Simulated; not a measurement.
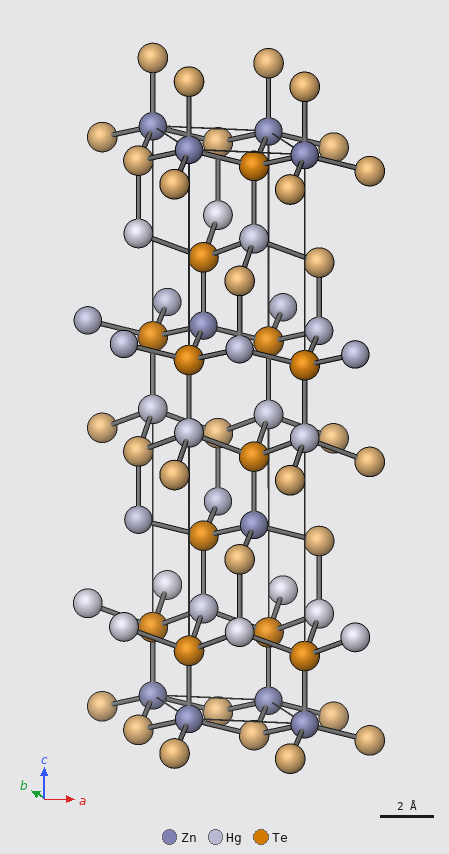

A ball-and-stick rendering, viewed slightly off an axis. The parallelepiped is the conventional unit cell. Bonded atoms from the next cells complete the picture, in fainter colours.

ZnHgTe2, space group R3m (No. 160), a = 4.480 Å, b = 4.480 Å, c = 22.034 Å, α = 90.00°, β = 90.00°, γ = 120.00°. It derives from a structure type filled with these elements by a generator (whether the compound takes this form wasn't checked). Earlier steps of the study may have refined or changed the cell and positions. It was the input of a calculation with the program.

This one geometry was computed with an electronic-structure code (DFT, plane waves, PAW) at three levels of theory: HSE06, r2SCAN and PBE with spin-orbit coupling. It was relaxed beforehand with r2SCAN.

> How does the band gap change with the level of theory?

PBE with spin-orbit coupling: a gap of 0.06 eV, indirect; r2SCAN: a gap of 0.36 eV, direct; HSE06: a gap of 0.80 eV, direct.

> Collect the results in a table.

| level | cutoff (eV) | k-mesh of the run's cell | gap (eV) | pressure (GPa) |
| --- | --- | --- | --- | --- |
| HSE06 | 420 | 4×4×4 | 0.80 | 0.3 |
| r2SCAN | 500 | 6×6×6 | 0.36 | 0.0 |
| PBE with spin-orbit coupling | 420 | 6×6×6 | 0.06 | 1.3 |

Gaps are taken on the k-mesh, the band path or extra points of each run.

Time and hardware: 3 timed runs behind this (inputs of 4 atoms) took 37 s to 7.2 min of wall time each, on 2 threads of Arm Neoverse N1. For example: r2SCAN single point, 37 s; HSE06 single point, 7.2 min. The times give a sense of scale, and aren't a controlled comparison. The hosts were shared, so the times are rough. The program was a development build.
